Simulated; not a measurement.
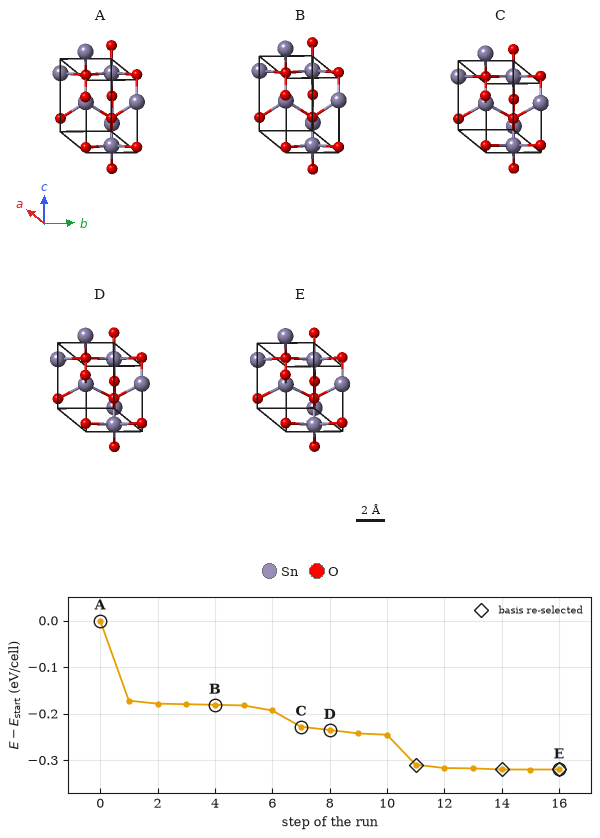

Frames of a relaxation of a crystal of SnO (built on the BeO-186 type type), marked on the history of the run. A ball-and-stick model of the cell of the calculation, seen from a free direction.

The calculation used DFT, PBEsol, plane waves, PAW.

Input file:
```yaml
crystal:
  lattice:
    - [3.69703015, 0.0, 0.0]
    - [-1.84851507, 3.20172203, 0.0]
    - [0.0, 0.0, 6.00468159]
  atoms:
    - { symbol: Sn, position: [0.33333333, 0.66666667, 0.00016017] }
    - { symbol: Sn, position: [0.66666667, 0.33333333, 0.50016017] }
    - { symbol: O, position: [0.33333333, 0.66666667, 0.37733983] }
    - { symbol: O, position: [0.66666667, 0.33333333, 0.87733983] }
kpoints:
  mp_grid: { grid: [6, 6, 4] }
hamiltonian:
  xc: pbesol
scf:
  occupations: { method: fermi_dirac, width: 0.03 }
relax:
  f_tol: 0.01
  cell: {}
  max_steps: 120
```

Run as
```bash
dft run input.yaml --threads 2 --pin off --max-ram 2211MiB --backend cpu --events-out ev --progress --plain --runs-dir out
```

> What happens along the run?

After 13 accepted moves (16 points after the start) the energy has fallen by 0.320 eV per cell of the calculation. The largest force component goes from 0.12 to 0.00077 eV/Å. The pressure goes from 9.25 to 0.00 GPa. The SCF was repeated 3 times at an unchanged geometry on a basis and grid sized afresh for the cell, which shifted the energy by 64.4 meV per cell of the calculation at most. The largest moves relative to the cell, 0.082 Å, are those of Sn1, Sn2, O3 and O4. O4 goes along +c. Largest moves by element: O 0.082 Å, Sn 0.082 Å. Cell: a = b 3.697 → 4.087 Å (+10.5 %), c 6.005 → 5.391 Å (−10.2 %). Volume +9.7 %. Some distances before and after: Sn1–O4 2.258 → 2.412 Å, Sn1–O3 2.265 → 2.197 Å. Bond angles that change, for instance: O3–Sn1–O4 109.1° → 101.9°, Sn1–O3–Sn2 109.1° → 101.9°, O4–Sn1–O4 109.9° → 115.9°. The space group stays P6_3mc (No. 186). The run took 9.4 s on 2 threads of AMD EPYC 9R45 96-Core Processor (Zen 5), on a shared host, peak memory 0.38 GiB. Energy changes below include the shifts from bases selected anew. From step 0 to 4: volume +10.2 %, energy −0.181 eV per cell of the calculation. From step 4 to 7: Sn and O atoms move most (0.04 Å), energy −47.2 meV per cell of the calculation. From step 7 to 8: Sn and O atoms move most (0.03 Å), volume −1.2 %, energy −6.9 meV per cell of the calculation. From step 8 to 16: Sn and O atoms move most (0.02 Å), volume +0.7 %, energy −84.8 meV per cell of the calculation.
